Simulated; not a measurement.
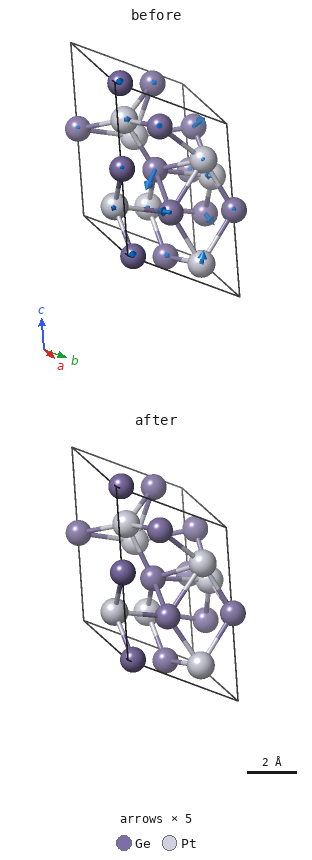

The structure of a crystal of Ge₈Pt₇ (a generated structure, set up in P1) (coarse preliminary run) before (top) and after (bottom) a relaxation, at one scale. The blue arrows give the displacements (the part carried along by the change of the cell is left out), 5 times their true length.

The picture is a ball-and-stick view of the cell of the calculation (origin shifted), seen slightly off an axis.

Case: 1 of 8 Pt atoms taken out at random.

Computed with an electronic-structure code, DFT PBEsol, scalar-relativistic, plane waves, PAW. Settings: plane-wave cutoff 420 eV; k-point mesh 3 × 3 × 2; occupations gaussian; smearing width 0.1 eV; mesh shifted by (0, 0, 0.5); no spin polarisation; cell and atoms relaxed; force threshold 0.04 eV/Å; at most 50 steps.

### What changed between the two?

A Ge atom moves most relative to the cell: 0.22 Å along [0 −2 −3]. Largest moves by element: Ge 0.22 Å, Pt 0.12 Å. The drawn cell changes as follows: a 6.829 → 6.677 Å (−2.2 %), b 6.829 → 6.675 Å (−2.3 %), c 7.129 → 7.140 Å (+0.2 %), γ 114.4° → 113.5°; the volume changes by −3.2 %. Among the contacts that change: Ge–Ge 3.020 → 2.701 Å, Ge–Ge 2.990 → 2.736 Å, Ge–Pt 2.639 → 2.532 Å, Ge–Pt 2.623 → 2.719 Å. Bond angles that change, for instance: Pt–Ge–Pt 131.9° → 121.5°, Pt–Ge–Pt 131.2° → 121.8°, Ge–Pt–Ge 70.3° → 61.5°. The space group, which depends on the tolerance, stays P1 (No. 1). Over 5 accepted moves (6 points after the start) the energy falls by 0.403 eV per cell of the calculation. Largest force component: 0.63 eV/Å at the start, 0.015 eV/Å at the end. The pressure goes from −2.95 to 0.02 GPa. The SCF was repeated once at an unchanged geometry on a basis and grid sized afresh for the cell, which shifted the energy by 2.7 meV per cell of the calculation at most.

The PBEsol cell relaxation behind this (15 atoms in its input) needed 1.7 min of wall time on 4 threads of Arm Neoverse V1, with a peak memory of 1.1 GiB. Command: `dft run input.yaml --threads 4 --pin off --max-ram 9216MiB --backend cpu --events-out ev --progress --plain --runs-dir out`. The host was shared with other jobs. The program was a development build.
